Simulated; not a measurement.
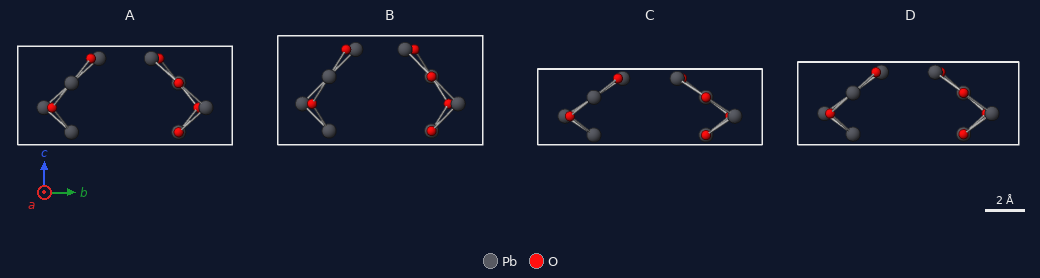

4 geometries from one relaxation of crystalline PbO (a generated structure, set up in I-42d), in shuffled order. A ball-and-stick model of the conventional cell (2 times the calculation's cell), seen along the a axis. Lengths and directions refer to the drawn axes.

Theory: DFT PBE, scalar-relativistic, plane waves, PAW. Settings: plane-wave cutoff 420 eV; k-point mesh 6 × 6 × 6; occupations gaussian; smearing width 0.02 eV; no spin polarisation; cell and atoms relaxed; force threshold 0.01 eV/Å; at most 80 steps.

### Put them in the order of the run, from the start to the converged end.

B, A, D, C. They are steps 0, 5, 8, 18, at +42.9 meV per atom, +33.8 meV per atom, +13.6 meV per atom relative to the last. The energy falls by 42.9 meV per atom in 13 accepted moves (18 points after the start). The largest force component goes from 0.038 to 0.002 eV/Å. Pressure: −0.03 GPa at the start and 0.02 GPa at the end. The line search rejected the trial steps at points 2, 10 of the run, counted from 0. At 3 points the geometry stayed and the basis and grid were re-selected for the new cell (energy shift of 4.8 meV per atom at most each time). The largest moves relative to the cell, 0.28 Å, are those of O atoms. Largest moves by element: O 0.28 Å, Pb 0.02 Å. The drawn cell changes as follows: a = b 10.643 → 11.642 Å (+9.4 %), c 5.640 → 3.923 Å (−30.4 %); the volume changes by −16.8 %. Among the contacts that change: O–Pb 2.163 → 2.179 Å. Bond angles that change, for instance: Pb–O–Pb 131.7° → 110.3°, O–Pb–O 100.7° → 93.3°. The space group stays I-42d (No. 122).

Run time: the PBE cell relaxation behind this (8 atoms in its input) took 17 min of wall time on one thread of Arm Neoverse V1, with a peak memory of 0.74 GiB. Command: `dft run input.yaml --threads 1 --pin off --max-ram 2560MiB --backend cpu --events-out ev --progress --plain --runs-dir out`. The host was shared, so the time is rough. The program was a development build.
